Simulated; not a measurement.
## Ge: geometry relaxation (part 1 of 2)

Ge (P6₃/mmc, 8 atoms in the cell), computed with DFT, r2SCAN, plane waves, PAW, no spin polarisation.

The structure was built on a prototype by a generator. The geometry comes from this level: PBE. Figures and captions count atoms from 1; the log counts them from 0 in places.

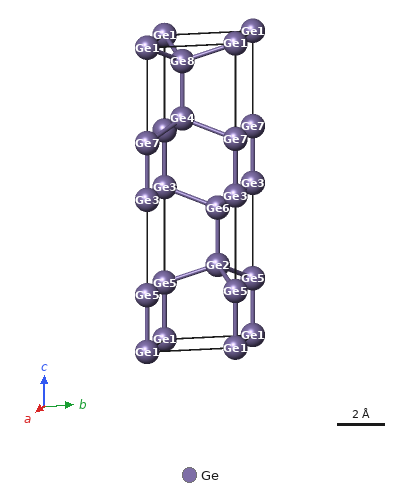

The starting structure (ball-and-stick view of the cell of the calculation, seen slightly off an axis; atoms are numbered from 1 in the order of the input). An atom can appear more than once, as a periodic image. Near neighbours in the periodic cell (some may lie outside the picture): Ge has 4 Ge at 2.49 to 2.51 Å.

## Input file
```yaml
crystal:
  lattice:
    - [4.065064656, 0.0, 0.0]
    - [-2.032532328, 3.5204492601, 0.0]
    - [0.0, 0.0, 13.3425007191]
  atoms:
    - { symbol: Ge, position: [0.0, 0.0, 0.000601917] }
    - { symbol: Ge, position: [0.3333333333, 0.6666666667, 0.2496098154] }
    - { symbol: Ge, position: [0.0, 0.0, 0.500601917] }
    - { symbol: Ge, position: [0.6666666667, 0.3333333333, 0.7496098154] }
    - { symbol: Ge, position: [0.0, 0.0, 0.186898083] }
    - { symbol: Ge, position: [0.3333333333, 0.6666666667, 0.4378901846] }
    - { symbol: Ge, position: [0.0, 0.0, 0.686898083] }
    - { symbol: Ge, position: [0.6666666667, 0.3333333333, 0.9378901846] }
kpoints:
  mp_grid: { grid: [6, 6, 2] }
hamiltonian:
  xc: r2scan
scf:
  occupations: { method: fermi_dirac, width: 0.02 }
relax:
  f_tol: 0.005
  cell: {}
output:
  write_density: true
  write_potential: true
  elf: true
  volumetric_format: npy
```

Launched with:
```bash
dft run input.yaml --threads 2 --pin off --max-ram 29491MiB --backend cpu --events-out ev --progress --plain --runs-dir out
```

## What the program printed
```
Engine: dft, x86_64-unknown-linux-gnu
Pseudopotentials: kind: paw
Pseudopotential: Ge, paw, valence charge 14, recommended cutoff 500 eV (meta_gga), Ge.paw
Functional definition: r2SCAN
  parameter k0 = 0.174
  parameter k1 = 0.065
  parameter a1 = 4.9479
  exchange = r2scan_x(k0 = k0, k1 = k1, a1 = a1)
  correlation = r2scan_c
Crystal: 8 atoms, lattice volume = 190.943 Å³
Basis set: ecut = 500 eV, 4915 PW (Γ), exchange–correlation on 120×120×400 points (64 copies of the dense FFT grid, shifted against one another)
Bands: 68, of which v1, the nominal top of the filled ones, is band 56 counted from 1 (55 counted from 0)
Symmetry: 24 space group operations
Space group: P63/mmc (ITA 194), of the structure as read, at distance tolerance 5.8e-5 Å
k-points: 14 of 72
Non-local potential: Ge, projectors of the file, l = 0: 2, l = 1: 2, l = 2: 3, l = 3: 1
PAW form: soft (Blöchl's): semilocal exchange-correlation on the pseudo side does not see the compensation charge
PAW frozen core: Ge, regenerated for the run's functional (the file was generated under x = pbe(κ = 0.804, μ = 0.2195149727645171), c = pbe(β = 0.06672455060314922))
PAW one-centre angular grid: Ge, 590 points (default); XC on 160 Gauss nodes
Initial density: superposition of atomic densities (neutral atoms: chi_scale 0, normalization atom), corrected by the library's trained network
Initial wavefunctions: pseudopotential atomic-orbital guess
Functional: x = r2scan, c = r2scan; τ floored in thin density (d = 2e-4 eV/Å³)
SCF iter   1: F=—  HF=-34423.008359 eV  |F-HF|=—  |Δ(HF+E_count)|=         —  Δρ=6.05e-3  dr2=2.22e-2  dr2_τ=1.49e-2  ethr=1.77e-3  ⟨swp⟩=6.5  Hψ=3310  notcnv=0  defer=3
preconditioner: auto → LDOS  [metal: Δε(μ)=0.132 eV  Ē_g=23.359 eV  σ=0.020 eV  W_gap=0.50  n_scr=52 (ndim 8)  ℏωp=28.4 eV  f_vac=0.088  D(μ)=0.70/eV (n_scr^D=2)  β→1.0]
SCF iter   2: F=—  HF=-34423.072738 eV  |F-HF|=—  |Δ(HF+E_count)|=   6.44e-2  Δρ=4.51e-3  dr2=2.44e-2  dr2_τ=3.23e-4  ethr=1.98e-5  ⟨swp⟩=3.0  Hψ=2066  notcnv=0  defer=79
SCF iter   3: F=—  HF=-34423.034260 eV  |F-HF|=—  |Δ(HF+E_count)|=   3.85e-2  Δρ=3.72e-4  dr2=6.78e-4  dr2_τ=3.03e-6  ethr=1.98e-5  ⟨swp⟩=2.7  Hψ=1781  notcnv=0  defer=79
SCF iter   4: F=—  HF=-34423.034397 eV  |F-HF|=—  |Δ(HF+E_count)|=   1.37e-4  Δρ=3.17e-4  dr2=1.16e-3  dr2_τ=4.13e-6  ethr=6.06e-7  ⟨swp⟩=2.6  Hψ=1704  notcnv=0  defer=79
SCF iter   5: F=—  HF=-34423.034120 eV  |F-HF|=—  |Δ(HF+E_count)|=   2.76e-4  Δρ=3.71e-5  dr2=1.27e-5  dr2_τ=5.86e-8  ethr=6.06e-7  ⟨swp⟩=3.0  Hψ=1724  notcnv=0  defer=79
SCF iter   6: F=—  HF=-34423.034129 eV  |F-HF|=—  |Δ(HF+E_count)|=   8.67e-6  Δρ=5.38e-6  dr2=9.86e-8  dr2_τ=2.98e-9  ethr=8.93e-11  ⟨swp⟩=6.8  Hψ=6015  notcnv=0
SCF iter   7: F=-34423.034129 eV  HF=-34423.034129 eV  |F-HF|=1.19e-9  |Δ(HF+E_count)|=   3.10e-8  Δρ=8.36e-7  dr2=7.48e-10  dr2_τ=3.71e-11  ethr=8.80e-11  ⟨swp⟩=5.6  Hψ=5242  notcnv=0
SCF 1 converged in 7 iterations: F = -34423.034129 eV  dr2 = 7.48e-10
  greatest PAW one-centre occupation: 0.998 electrons in one spin orbital (limit 2), on the Ge atom at site 4 (counted from 0), in its partial waves of l = 2
relax step   1: F+E_penalty+E_count = -34423.03412883 eV  Δ(F+E_penalty+E_count) = +0.000e0 eV  max|allowed force component| = 7.475e-3 eV/Å  Δτ_max = 0.0000 Å  P = -2.740 GPa  Ω = 190.943 Å³  (7 SCF iters, dr2 threshold 1.00e-7 eV, accepted)
Crystal: 8 atoms, lattice volume = 183.076 Å³
Basis set: ecut = 500 eV, 4673 PW (Γ), exchange–correlation on 120×120×400 points (64 copies of the dense FFT grid, shifted against one another)
Initial density: handed on by an earlier stage of this run
Initial wavefunctions: those handed on with the density
iter 1 solved again at ethr=5.75e-6 eV; its pass at ethr=3.10e-3 eV (dr2=6.44e-3 eV) is discarded
SCF iter   1: F=—  HF=-34423.060801 eV  |F-HF|=—  |Δ(HF+E_count)|=         —  Δρ=1.67e-3  dr2=6.44e-3  dr2_τ=1.37e-2  ethr=5.75e-6  ⟨swp⟩=2.6  Hψ=4038  notcnv=0
preconditioner: auto → Resta (q_TF=auto, 2.514 Å⁻¹)  ε∞=2.5  [insulator: Δε(μ)=0.216 eV  Ē_g=23.398 eV  σ=0.020 eV  W_gap=0.99  n_scr=52 (ndim 8)  ℏωp=29.0 eV  f_vac=0.064  D(μ)=0.02/eV (n_scr^D=0)  ε∞_Penn≈2.5]
SCF iter   2: F=—  HF=-34423.114520 eV  |F-HF|=—  |Δ(HF+E_count)|=   5.37e-2  Δρ=1.32e-3  dr2=3.51e-3  dr2_τ=1.65e-5  ethr=5.75e-6  ⟨swp⟩=2.8  Hψ=1418  notcnv=0
SCF iter   3: F=—  HF=-34423.115225 eV  |F-HF|=—  |Δ(HF+E_count)|=   7.05e-4  Δρ=3.29e-4  dr2=2.11e-4  dr2_τ=1.18e-5  ethr=3.14e-6  ⟨swp⟩=2.0  Hψ=1892  notcnv=0
SCF iter   4: F=—  HF=-34423.114963 eV  |F-HF|=—  |Δ(HF+E_count)|=   2.62e-4  Δρ=3.06e-4  dr2=1.04e-4  dr2_τ=1.33e-6  ethr=1.89e-7  ⟨swp⟩=2.0  Hψ=1736  notcnv=0
SCF iter   5: F=—  HF=-34423.115018 eV  |F-HF|=—  |Δ(HF+E_count)|=   5.48e-5  Δρ=7.43e-5  dr2=6.14e-6  dr2_τ=5.12e-8  ethr=9.33e-8  ⟨swp⟩=3.0  Hψ=1823  notcnv=0
SCF iter   6: F=-34423.115024 eV  HF=-34423.115024 eV  |F-HF|=1.95e-8  |Δ(HF+E_count)|=   5.61e-6  Δρ=4.74e-6  dr2=4.48e-8  dr2_τ=6.92e-10  ethr=7.14e-10  ⟨swp⟩=6.2  Hψ=6186  notcnv=0
SCF 2 converged in 6 iterations: F = -34423.115024 eV  dr2 = 4.48e-8
  greatest PAW one-centre occupation: 0.998 electrons in one spin orbital (limit 2), on the Ge atom at site 6 (counted from 0), in its partial waves of l = 2
relax step   2: F+E_penalty+E_count = -34423.11502365 eV  Δ(F+E_penalty+E_count) = -8.089e-2 eV  max|allowed force component| = 2.948e-2 eV/Å  Δτ_max = 0.0015 Å  P = -0.258 GPa  Ω = 183.076 Å³  energy of the carried Pulay correction = +2.465e-3 eV  (6 SCF iters, dr2 threshold 8.00e-7 eV, accepted)
Crystal: 8 atoms, lattice volume = 182.285 Å³
iter 1 solved again at ethr=1.31e-7 eV; its pass at ethr=3.10e-3 eV (dr2=1.46e-4 eV) is discarded
SCF iter   1: F=—  HF=-34423.114971 eV  |F-HF|=—  |Δ(HF+E_count)|=         —  Δρ=2.57e-4  dr2=1.08e-4  dr2_τ=2.88e-4  ethr=1.31e-7  ⟨swp⟩=2.6  Hψ=3711  notcnv=0
preconditioner: auto → Resta (q_TF=auto, 2.516 Å⁻¹)  ε∞=2.5  [insulator: Δε(μ)=0.246 eV  Ē_g=23.400 eV  σ=0.020 eV  W_gap=1.00  n_scr=52 (ndim 8)  ℏωp=29.1 eV  f_vac=0.074  D(μ)=0.01/eV (n_scr^D=0)  ε∞_Penn≈2.5]
SCF iter   2: F=—  HF=-34423.115796 eV  |F-HF|=—  |Δ(HF+E_count)|=   8.25e-4  Δρ=1.73e-4  dr2=4.75e-5  dr2_τ=2.65e-7  ethr=9.61e-8  ⟨swp⟩=3.0  Hψ=1759  notcnv=0
SCF iter   3: F=—  HF=-34423.115803 eV  |F-HF|=—  |Δ(HF+E_count)|=   7.09e-6  Δρ=3.98e-5  dr2=5.45e-6  dr2_τ=9.45e-8  ethr=4.24e-8  ⟨swp⟩=2.7  Hψ=1573  notcnv=0
SCF iter   4: F=—  HF=-34423.115802 eV  |F-HF|=—  |Δ(HF+E_count)|=   1.29e-6  Δρ=2.25e-5  dr2=5.85e-7  dr2_τ=6.40e-9  ethr=4.87e-9  ⟨swp⟩=2.0  Hψ=1736  notcnv=0
SCF iter   5: F=-34423.115802 eV  HF=-34423.115802 eV  |F-HF|=2.50e-8  |Δ(HF+E_count)|=   9.15e-8  Δρ=9.35e-6  dr2=1.14e-7  dr2_τ=8.52e-10  ethr=1.60e-10  ⟨swp⟩=8.1  Hψ=5722  notcnv=0
SCF 3 converged in 5 iterations: F = -34423.115802 eV  dr2 = 1.14e-7
relax step   3: F+E_penalty+E_count = -34423.11580167 eV  Δ(F+E_penalty+E_count) = -7.780e-4 eV  max|allowed force component| = 1.739e-2 eV/Å  Δτ_max = 0.0029 Å  P = +0.055 GPa  Ω = 182.285 Å³  energy of the carried Pulay correction = +2.719e-3 eV  (5 SCF iters, dr2 threshold 1.80e-7 eV, accepted)
Crystal: 8 atoms, lattice volume = 182.404 Å³
iter 1 solved again at ethr=1.34e-8 eV; its pass at ethr=3.10e-3 eV (dr2=1.50e-5 eV) is discarded
SCF iter   1: F=—  HF=-34423.115775 eV  |F-HF|=—  |Δ(HF+E_count)|=         —  Δρ=1.17e-4  dr2=1.45e-5  dr2_τ=3.94e-5  ethr=1.34e-8  ⟨swp⟩=2.6  Hψ=3687  notcnv=0
preconditioner: auto → Resta (q_TF=auto, 2.515 Å⁻¹)  ε∞=2.5  [insulator: Δε(μ)=0.265 eV  Ē_g=23.396 eV  σ=0.020 eV  W_gap=1.00  n_scr=52 (ndim 8)  ℏωp=29.1 eV  f_vac=0.075  D(μ)=0.01/eV (n_scr^D=0)  ε∞_Penn≈2.5]
SCF iter   2: F=—  HF=-34423.115860 eV  |F-HF|=—  |Δ(HF+E_count)|=   8.49e-5  Δρ=7.08e-5  dr2=5.52e-6  dr2_τ=2.65e-8  ethr=1.30e-8  ⟨swp⟩=2.6  Hψ=1627  notcnv=0
SCF iter   3: F=—  HF=-34423.115860 eV  |F-HF|=—  |Δ(HF+E_count)|=   2.17e-8  Δρ=1.17e-5  dr2=4.01e-7  dr2_τ=8.17e-9  ethr=4.93e-9  ⟨swp⟩=2.0  Hψ=1169  notcnv=0
SCF iter   4: F=—  HF=-34423.115860 eV  |F-HF|=—  |Δ(HF+E_count)|=   5.07e-8  Δρ=5.33e-6  dr2=5.55e-8  dr2_τ=3.59e-10  ethr=3.58e-10  ⟨swp⟩=2.0  Hψ=1736  notcnv=0
SCF iter   5: F=-34423.115860 eV  HF=-34423.115860 eV  |F-HF|=2.59e-9  |Δ(HF+E_count)|=   7.90e-9  Δρ=2.50e-6  dr2=1.45e-8  dr2_τ=6.92e-11  ethr=2.46e-11  ⟨swp⟩=7.0  Hψ=5032  notcnv=0
SCF 4 converged in 5 iterations: F = -34423.115860 eV  dr2 = 1.45e-8
relax step   4: F+E_penalty+E_count = -34423.11585969 eV  Δ(F+E_penalty+E_count) = -5.801e-5 eV  max|allowed force component| = 9.843e-4 eV/Å  Δτ_max = 0.0013 Å  P = +0.007 GPa  Ω = 182.404 Å³  energy of the carried Pulay correction = +2.681e-3 eV  (5 SCF iters, dr2 threshold 2.75e-8 eV, accepted)
Basis set: ecut = 500 eV, 4673 PW (Γ), exchange–correlation on 120×120×384 points (64 copies of the dense FFT grid, shifted against one another)
Initial wavefunctions: pseudopotential atomic-orbital guess (no wavefunctions were taken with the density)
iter 1 solved again at ethr=1.38e-7 eV; its pass at ethr=3.10e-3 eV (dr2=1.54e-4 eV) is discarded
SCF iter   1: F=—  HF=-34423.113326 eV  |F-HF|=—  |Δ(HF+E_count)|=         —  Δρ=3.76e-5  dr2=4.46e-7  dr2_τ=2.44e-6  ethr=1.38e-7  ⟨swp⟩=3.1  Hψ=5518  notcnv=0
preconditioner: auto → Resta (q_TF=auto, 2.515 Å⁻¹)  ε∞=2.5  [insulator: Δε(μ)=0.261 eV  Ē_g=23.396 eV  σ=0.020 eV  W_gap=1.00  n_scr=52 (ndim 8)  ℏωp=29.1 eV  f_vac=0.075  D(μ)=0.01/eV (n_scr^D=0)  ε∞_Penn≈2.5]
SCF iter   2: F=—  HF=-34423.113414 eV  |F-HF|=—  |Δ(HF+E_count)|=   8.80e-5  Δρ=2.80e-5  dr2=4.49e-7  dr2_τ=3.03e-8  ethr=3.98e-10  ⟨swp⟩=2.0  Hψ=1736  notcnv=0
SCF iter   3: F=—  HF=-34423.113415 eV  |F-HF|=—  |Δ(HF+E_count)|=   4.60e-7  Δρ=7.47e-6  dr2=2.92e-8  dr2_τ=3.86e-9  ethr=3.98e-10  ⟨swp⟩=2.0  Hψ=1176  notcnv=0
SCF iter   4: F=—  HF=-34423.113415 eV  |F-HF|=—  |Δ(HF+E_count)|=   1.84e-8  Δρ=9.13e-7  dr2=5.91e-10  dr2_τ=1.34e-11  ethr=2.61e-11  ⟨swp⟩=2.0  Hψ=1736  notcnv=0
SCF iter   5: F=-34423.113415 eV  HF=-34423.113415 eV  |F-HF|=0.00e0  |Δ(HF+E_count)|=  9.90e-10  Δρ=9.01e-8  dr2=1.77e-11  dr2_τ=3.76e-13  ethr=1.00e-12  ⟨swp⟩=6.2  Hψ=4350  notcnv=0
SCF 5 converged in 5 iterations: F = -34423.113415 eV  dr2 = 1.77e-11
relax step   5: F+E_penalty+E_count = -34423.11341482 eV  Δ(F+E_penalty+E_count) = +2.445e-3 eV  max|allowed force component| = 9.967e-4 eV/Å  Δτ_max = 0.0000 Å  P = -0.003 GPa  Ω = 182.404 Å³  stress off target by 2.33e-2 GPa  SCF on the basis re-selected at this cell (its energy is not comparable with the rows above)  (5 SCF iters)
```

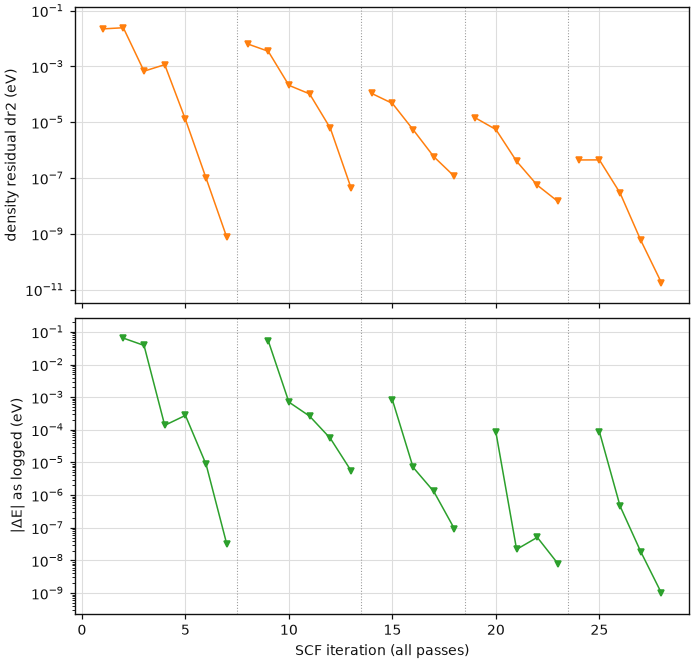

Convergence of the self-consistent field: density residual dr2 and size of the energy change against the SCF iteration. The dotted lines part the SCF passes of the relaxation: geometry steps, rejected trials and re-solves on a re-selected basis. The 5 passes take 5 to 7 iterations each, 28 in all.

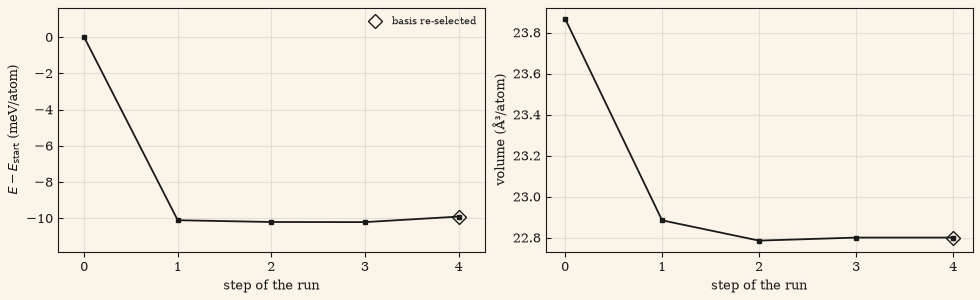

Progress of the relaxation, step by step (the first geometry is step 0 here and step 1 in the log).

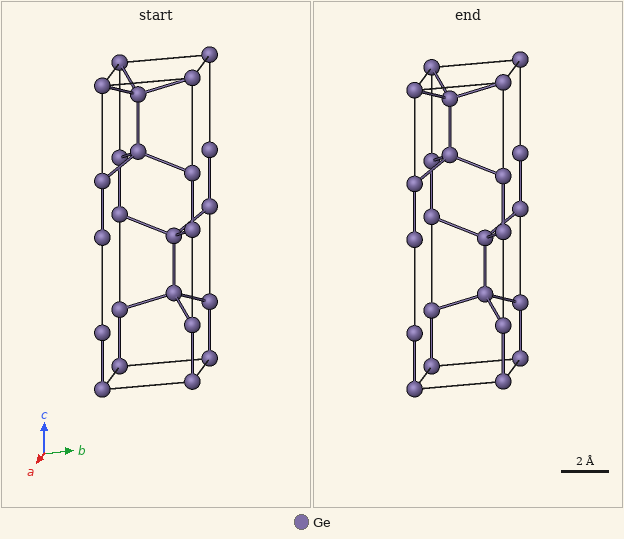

Before (left) and after (right) the relaxation, at one scale (ball-and-stick view of the cell of the calculation, seen slightly off an axis). The energy falls by 10.2 meV per atom in 3 geometry steps. Largest force component: 0.0075 eV/Å at the start, 0.001 eV/Å at the end. Pressure: −2.74 GPa at the start and 0.00 GPa at the end. No atom moves by more than 0.005 Å relative to the cell. The volume changes by −4.5 %, with a = b 4.065 → 4.005 Å (−1.5 %), c 13.343 → 13.134 Å (−1.6 %). Among the contacts that change: Ge2–Ge6 2.512 → 2.473 Å, Ge1–Ge5 2.486 → 2.450 Å. The space group stays P6_3/mmc (No. 194). A last SCF at the same geometry on a re-selected plane-wave basis shifts the energy by +0.3 meV per atom. (Atoms are counted from 1 in the order of the input.)

```
basis re-selected at this cell: Δ(F+E_penalty+E_count) = +2.445e-3 eV, ΔP = -0.010 GPa vs the last step (what re-selecting the basis moved, of the pressure what is left beyond the Pulay correction that the steps carried, after the strain that the cell walked since its last selection, with what the two solves' SCF thresholds leave and, on support functions, any second-order correction that the steps lacked; it is no measure of the basis error at this ecutwfc). The dense FFT grid was sized anew with the basis: this SCF ran on 30×30×96 points, the steps before it on 30×30×100, so part of this shift can come from that change (see relax.cell in the input reference). This SCF's stress stands 2.33e-2 GPa from its target on what of the cell is left free (relax.cell.stress_tol is 5.00e-2 GPa) and its largest allowed force component is 9.97e-4 eV/Å (relax.f_tol is 5.00e-3 eV/Å): within both
SCF converged after 5 iterations
Free energy (F): -34423.113415 eV
Harris-Foulkes:  -34423.113415 eV  (|F-HF|=0.00e0)
Internal energy: -34423.113397 eV  (E = F + TS)
E sigma→0 (E₀):  -34423.113406 eV
Entropy (-TS):   -0.000017 eV (-0.002 meV/atom)
Fermi energy:    8.502977 eV
--- Per-component energies (eV) ---
  E_band       = -1279.782860
  E_kinetic    = 888.184087
  E_local      = -19833.229131  (includes V_loc(G=0)·N_el)
  E_nonlocal   = 3360.556429
  E_hartree    = 8711.950122
  E_xc         = -552.731622
  E_vxc        = -543.115139  (∫ρ·V_xc dr)
  E_paw        = -16273.781863  (= ΣΔE_a)
  E_vpaw       = -2606.552067  (= ΣTr[D̂ρ^β])
  E_aug_tail   = 0.000140  (compensation charges beyond the density's cutoff)
  E_vtau       = 30.473031  (kinetic-family band-sum trace: ∫τ·v_τ [+ j·A + Jᵃ·Aᵃ] dr)
  E_ewald      = -10715.375434
  E_core_change = -8.686126  (= ΣΔE_core)
  E_smearing   = -0.000017  (= −TS)
  E_closure    = 0.000000  (closes the sum)
  Σ components = -34423.113415   (vs F -34423.113415, Δ=0.00e0)
--- Forces (eV/Å), atoms counted from 1 ---
  atom   1  Ge     0.00000000     0.00000000    -0.00099673
  atom   2  Ge     0.00000000     0.00000000    -0.00034417
  atom   3  Ge    -0.00000000    -0.00000000    -0.00099673
  atom   4  Ge    -0.00000000    -0.00000000    -0.00034417
  atom   5  Ge    -0.00000000    -0.00000000     0.00099673
  atom   6  Ge     0.00000000     0.00000000     0.00034417
  atom   7  Ge     0.00000000     0.00000000     0.00099673
  atom   8  Ge    -0.00000000    -0.00000000     0.00034417
  max |Σ_I F_I| component: 4.63e-17 eV/Å
--- Stress (GPa, compression-positive) ---
        0.007030       0.000000       0.000000
        0.000000       0.007030      -0.000000
        0.000000      -0.000000      -0.023279
  P = ⅓ Tr σ = -0.0031 GPa (-0.031 kbar)
--- Band table (eV; the first three rows and the last of 14) ---
```

Timing: the r2SCAN relaxation behind this (8 atoms in its input) took 34 s of wall time on 2 threads of AMD EPYC 7R13 (Zen 3), with a peak memory of 1.1 GiB. The host was shared with other jobs. The program was a development build.
